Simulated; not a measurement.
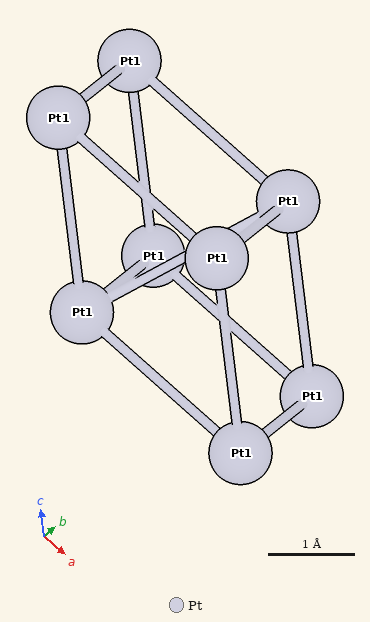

Fig. 1: The input geometry (ball-and-stick view of the cell of the calculation, seen slightly off an axis; atoms are numbered from 1 in the order of the input). Near neighbours in the crystal (not all of them lie inside the picture): Pt has 8 Pt at 2.74 Å.

## Band-structure calculation, with input and output: Pt

The run: band-structure calculation of Pt (Im-3m, 1 atom in the cell). Method and program: DFT PBE, spin-orbit coupling, plane waves, PAW.

The structure was made by a generator; it need not be a known phase. Figures and captions count atoms from 1; the log counts them from 0 in places.

**Output**
```
scf.n_extra_bands = 20 over 18 filled bands (N_el = 18.0): the run solves 38 bands
Engine: dft, x86_64-unknown-linux-gnu
Pseudopotentials: kind: paw_fr
Pseudopotential: Pt, paw_fr, valence charge 18, recommended cutoff 420 eV (normal), Pt.paw#standard-fr
Functional definition: PBE
  parameter kappa = 0.804
  parameter beta = 0.06672455060314922
  exchange = pbe_x(kappa = kappa, mu = beta*pi^2/3)
  correlation = pbe_c(beta = beta)
non-collinear run that drives no moment, with spin-orbit: no starting moment large enough to seed its density (crystal.atoms[].spin), no starting occupations that ask for one, no magnetisation constraint and no magnetic field, so the semilocal B_xc is pinned to zero
Crystal: 1 atoms, lattice volume = 15.843 Å³
Basis set: ecut = 600 eV, 531 PW (Γ), exchange–correlation on 50×50×50 points (8 copies of the dense FFT grid, shifted against one another)
Bands: 38, of which v1, the nominal top of the filled ones, is band 18 counted from 1 (17 counted from 0)
Symmetry: 48 space group operations + 48 with time reversal
Magnetic group: BNS 229.141 (UNI 1643), of the structure as read, at distance tolerance 2.5e-5 Å
k-points: 195 of 5832
Projection manifold: j_resolved (fully-relativistic pseudo-atomic orbitals)
Non-local potential: Pt, projectors of the file, l = 0: 3, l = 1: 4, l = 2: 4, l = 3: 2
PAW form: soft (Blöchl's): semilocal exchange-correlation on the pseudo side does not see the compensation charge
PAW one-centre angular grid: Pt, 590 points (default); XC on 64 Gauss nodes
Initial density: read from a saved state, or passed on in memory by an earlier SCF of this step, an earlier step, the calling program or the single point that the run made first
Stability of the state it starts from, as read at its close in the noncollinear treatment: not read negative (Ritz values of 1 − χ₀K, real part plus size of imaginary part, from 0.97 to 2.2, by its mixing steps under the symmetry group of the SCF that read it)
Initial wavefunctions: pseudopotential atomic-orbital guess
Functional: x = pbe(κ = 0.804, μ = 0.2195149727645171), c = pbe(β = 0.06672455060314922)
iter 1 solved again at ethr=3.46e-9 eV; its pass at ethr=3.10e-3 eV (dr2=6.22e-7 eV) is discarded
SCF iter   1: F=—  HF=-12557.545362 eV  |F-HF|=—  |Δ(HF+E_count)|=         —  Δρ=7.67e-6  dr2=3.52e-9  dr2_m=0.00e0 (ungated)  ethr=3.46e-9  |M|=0.00e0 ∫|m|=0.00e0 μB  |m|>n=0.0e0 m-floor=0.0e0 τ_xc=0.0e0  β_m=0.30  ⟨swp⟩=3.7  Hψ=27948  notcnv=0
preconditioner: auto → none  [metal: Δε(μ)=0.028 eV  Ē_g=24.123 eV  σ=0.050 eV  W_gap=0.30  n_scr=0 (ndim 8)  ℏωp=29.5 eV  f_vac=0.000  D(μ)=1.00/eV (n_scr^D=12)]
SCF iter   2: F=-12557.545362 eV  HF=-12557.545362 eV  |F-HF|=1.13e-10  |Δ(HF+E_count)|=   1.66e-7  Δρ=4.98e-6  dr2=1.15e-9  dr2_m=0.00e0 (ungated)  ethr=1.96e-11  |M|=0.00e0 ∫|m|=0.00e0 μB  |m|>n=0.0e0 m-floor=0.0e0 τ_xc=0.0e0  ⟨swp⟩=5.3  Hψ=11418  notcnv=0
SCF 1 converged in 2 iterations: F = -12557.545362 eV  dr2 = 1.15e-9
  greatest PAW one-centre occupation: 1.000 electrons in one spin orbital (limit 2), on the Pt atom at site 0 (counted from 0), in its partial waves of l = 0
NSCF: frozen V_eff on 62 k-points
NSCF: frozen V_eff on 560 k-points
SCF converged after 2 iterations
Magnetization: |M| = 0.0000 μB,  M = (+0.0000, +0.0000, +0.0000) μB
Absolute magnetization: 0.0000 μB (∫|m|)
  site 0: m = (+0.0000, +0.0000, +0.0000) μB, |m| = 0.0000 μB  (R = 1.13 Å)
Free energy (F): -12557.545362 eV
Harris-Foulkes:  -12557.545362 eV  (|F-HF|=1.13e-10)
Internal energy: -12557.544110 eV  (E = F + TS)
E sigma→0 (E₀):  -12557.544736 eV
Entropy (-TS):   -0.001252 eV (-1.252 meV/atom)
Fermi energy:    21.816521 eV
--- Per-component energies (eV) ---
  E_band       = -155.772548
  E_kinetic    = 636.862525
  E_local      = -1521.008031  (includes V_loc(G=0)·N_el)
  E_nonlocal   = 188.174903
  E_hartree    = 563.151060
  E_xc         = -261.619893
  E_vxc        = -302.664569  (∫ρ·V_xc dr)
  E_paw        = -9480.305759  (= ΣΔE_a)
  E_vpaw       = -283.440241  (= ΣTr[D̂ρ^β])
  E_aug_tail   = 0.000041  (compensation charges beyond the density's cutoff)
  E_ewald      = -2682.798956
  E_smearing   = -0.001252  (= −TS)
  E_closure    = 0.000000  (closes the sum)
  Σ components = -12557.545362   (vs F -12557.545362, Δ=0.00e0)
--- Forces (eV/Å), atoms counted from 1 ---
  atom   1  Pt     0.00000000    -0.00000000    -0.00000000
  max |Σ_I F_I| component: 6.05e-30 eV/Å
--- Stress (GPa, compression-positive) ---
       -0.001337      -0.000000       0.000000
       -0.000000      -0.001337       0.000000
       -0.000000       0.000000      -0.001337
  P = ⅓ Tr σ = -0.0013 GPa (-0.013 kbar)
--- Band table (eV; the first three rows and the last of 195) ---
  k-point 0: bands = ["-76.1649", "-76.1649", "-41.3949", "-41.3949", "-26.2950", "-26.2950", "-26.2950", "-26.2950", "12.2606", "12.2606", "17.8271", "17.8271", "17.8271", "17.8271", "18.7905", "18.7905", "20.9040", "20.9040", "20.9040", "20.9040", "38.7910", "38.7910", "38.8004", "38.8004", "38.8004", "38.8004", "46.1466", "46.1466", "48.6566", "48.6566", "48.6566", "48.6566", "50.2487", "50.2487", "50.2487", "50.2487", "55.8320", "55.8320"]
  k-point 1: bands = ["-76.1640", "-76.1640", "-41.3977", "-41.3977", "-26.3072", "-26.3072", "-26.2975", "-26.2975", "12.3860", "12.3860", "17.8113", "17.8113", "17.8674", "17.8674", "18.8134", "18.8134", "20.8387", "20.8387", "20.9116", "20.9116", "38.8540", "38.8540", "38.8996", "38.8996", "38.9805", "38.9805", "45.2703", "45.2703", "47.5703", "47.5703", "48.7717", "48.7717", "50.0952", "50.0952", "51.4901", "51.4901", "55.6848", "55.6848"]
  k-point 2: bands = ["-76.1615", "-76.1615", "-41.4057", "-41.4057", "-26.3422", "-26.3422", "-26.3047", "-26.3047", "12.7517", "12.7517", "17.7528", "17.7528", "17.9409", "17.9409", "18.9394", "18.9394", "20.6783", "20.6783", "20.9372", "20.9372", "38.9164", "38.9164", "39.0508", "39.0508", "39.5148", "39.5148", "43.8670", "43.8670", "45.9558", "45.9558", "47.9544", "47.9544", "50.2795", "50.2795", "53.5578", "53.5578", "55.2356", "55.2356"]
  k-point 194: bands = ["-76.1118", "-76.1118", "-41.5517", "-41.5517", "-26.6853", "-26.6853", "-26.6853", "-26.6853", "15.6101", "15.6101", "15.6101", "15.6101", "21.9523", "21.9523", "21.9523", "21.9523", "22.9818", "22.9818", "27.5572", "27.5572", "30.1583", "30.1583", "30.1583", "30.1583", "34.5091", "34.5091", "40.6884", "40.6884", "40.6884", "40.6884", "47.1545", "47.1545", "56.7253", "56.7253", "58.4184", "58.4184", "58.4184", "58.4184"]
--- Löwdin populations: 1 site ---
  site symbol       q [e]
     0     Pt     17.8442
  spilling = 0.008658 (of n_electrons = 18.000000)
--- Bader charges: 1 site ---
  site symbol  charge [e]  shift [e]  m_x [muB]  m_y [muB]  m_z [muB]
     0     Pt      0.0000     0.0000     0.0000     0.0000     0.0000
  estimated error of the sums over rays = 6.1e-7 e
```

**File bader_charges.tsv**
```
# site	symbol	x_ang	y_ang	z_ang	partial_charge_e	electrons	volume_ang3	relative_density_drop	shared_charge_e	partial_wave_shift_e	spin_moment_x_mub	spin_moment_y_mub	spin_moment_z_mub
# quadrature_error_electrons = 6.1e-7
0	Pt	0.0000	0.0000	0.0000	0.00000	78.00000	15.84	-	0.00000	0.00000	0.00000	0.00000	0.00000
```

**File populations.tsv**
```
# site	symbol	l	j	q
# orbitals = lowdin
# n_electrons = 18.000000
# spilling = 0.008658
0	Pt	0_5S	0.5	1.985755
0	Pt	0_6S	0.5	0.956957
0	Pt	1_5P	0.5	1.999399
0	Pt	1_5P	1.5	3.997667
0	Pt	2_5D	1.5	3.744500
0	Pt	2_5D	2.5	5.159887
```

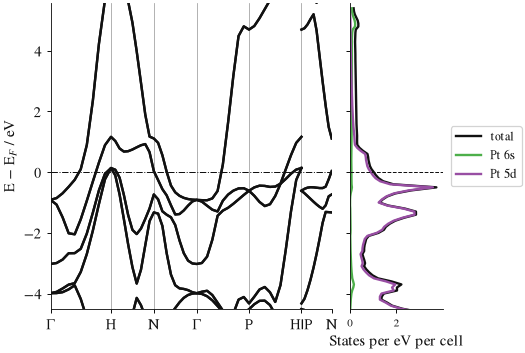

Fig. 2: Band structure along Γ–H–N–Γ–P–H|P–N and density of states (projected on Löwdin-orthogonalised atomic shells), with energies from the Fermi level. Bands cross the Fermi level: a metal at this level of theory.

This output came from the following input.

**Input**
```yaml
crystal:
  lattice:
    - [-1.5821898919, 1.5821898919, 1.5821898919]
    - [1.5821898919, -1.5821898919, 1.5821898919]
    - [1.5821898919, 1.5821898919, -1.5821898919]
  atoms:
    - { symbol: Pt, position: [0.0, 0.0, 0.0] }
basis:
  ecutwfc: 600
  ecutrho_ratio: 5
kpoints:
  mp_grid: { grid: [18, 18, 18] }
  band_path:
    path:
      - [[0.0, 0.0, 0.0], [0.5, -0.5, 0.5], [0.0, 0.0, 0.5], [0.0, 0.0, 0.0], [0.25, 0.25, 0.25], [0.5, -0.5, 0.5]]
      - [[0.25, 0.25, 0.25], [0.0, 0.0, 0.5]]
    npoints: 10
hamiltonian:
  xc: pbe
scf:
  occupations: { method: gaussian, width: 0.05 }
  n_extra_bands: 20
output:
  forces: true
  stress: true
  eigenvalues: true
  populations: true
  dos: { projected: true, de: 0.02, nscf_kmesh: { grid: [27, 27, 27] } }
  bader: true
magnetization:
  noncollinear: true
  spin_orbit: true
checkpoint:
  read: start.run
  write: ck
  compress: false
  write_wavefunctions: false
  write_every: 100000
```

**Results in brief**

| quantity | value |
| --- | --- |
| outcome | converged |
| space group (tolerance 0.01 Å) | Im-3m (229) |
| electrons treated | 18 |
| free energy | −12557.5454 eV |
| Fermi energy | 21.817 eV |
| gap on the k-point mesh | none (metallic) |
| net moment of the cell | 0.00 μB |
| integrated absolute moment | 0.00 μB |
| pressure | 0.00 GPa |
| largest force (length of the vector) | under 0.001 eV/Å |
| hardware | 4 threads of an x86-64 CPU, shared host |
| wall time | 23 s (CPU time 89 s) |
| peak memory | 0.97 GiB |
